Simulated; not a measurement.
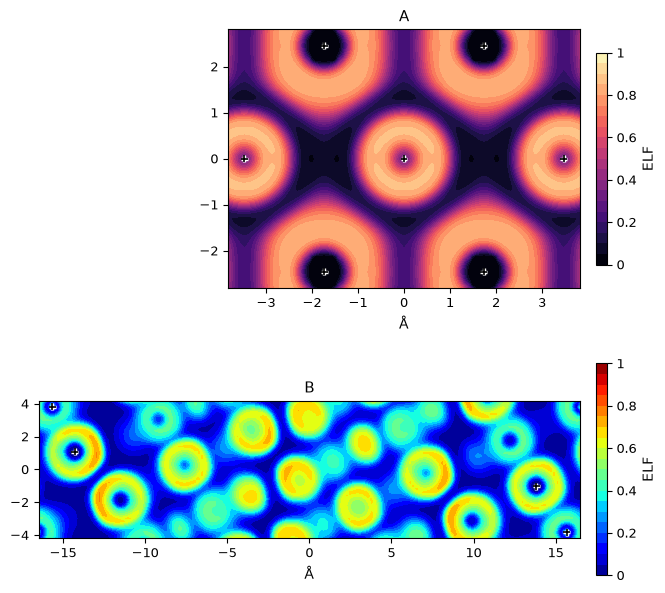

The ELF of 2 systems, each on a plane through atoms (crosses mark nuclei in the plane).

All numbers below come from DFT PBE, scalar-relativistic, plane waves, PAW.

System 1: YP, the (110) plane of the conventional cell. Space group Pm-3m; started from the CsCl prototype, which need not be the ambient phase.

```yaml
crystal:
  lattice:
    - [3.47330, 0.00000, 0.00000]
    - [0.00000, 3.47330, 0.00000]
    - [0.00000, 0.00000, 3.47330]
  atoms:
    - { symbol: Y, position: [0.00000, 0.00000, 0.00000] }
    - { symbol: P, position: [0.50000, 0.50000, 0.50000] }
```

System 2: Bi2Te3, the (111) plane of the conventional cell. Space group R3m; started from the Bi2Te3 prototype; changed on purpose from its base cell (atom 3 (Te) moved 0.12 A along z); not relaxed (largest force 0.5 eV/Å).

```
Bi Te
1.0
     4.44961    0.00000    0.00000
    -2.22481    3.85348    0.00000
     0.00000    0.00000   31.94842
Bi Te
6 9
Direct
  0.33333 0.66667 0.06428
  0.00000 0.00000 0.39761
  0.66667 0.33333 0.73095
  0.33333 0.66667 0.26905
  0.00000 0.00000 0.60239
  0.66667 0.33333 0.93572
  0.00000 0.00000 0.00376
  0.66667 0.33333 0.33709
  0.33333 0.66667 0.67042
  0.00000 0.00000 0.21523
  0.66667 0.33333 0.54856
  0.33333 0.66667 0.88190
  0.66667 0.33333 0.11810
  0.33333 0.66667 0.45144
  0.00000 0.00000 0.78477
```

Q: Which map belongs to which system?

A: Panel A is system 1, YP: the plane holds Y and P. Y–P (3.01 Å): the ELF peaks at about 0.85 in the valence shell of P, 0.9 Å from its nucleus, and drops to about 0.15 between the two atoms. Panel B is system 2, Bi2Te3: the plane holds Bi and Te. Bi–Te (3.09 Å): the ELF peaks at about 0.65 in the valence shell of Te, 1.3 Å from its nucleus, and drops to about 0.35 between the two atoms.

Time and hardware: of two timed runs behind this (PBE single point; inputs of 2 to 5 atoms), the shorter took 6.3 s of wall time and the longer 18 s, on 2 to 4 threads of Arm Neoverse V2. Launch command of the longer: `dft run input.yaml --threads 4 --pin off --max-ram 7168MiB --backend cpu --events-out ev --progress --plain --runs-dir out`. The hosts were shared, so the times are rough. The program was a development build.
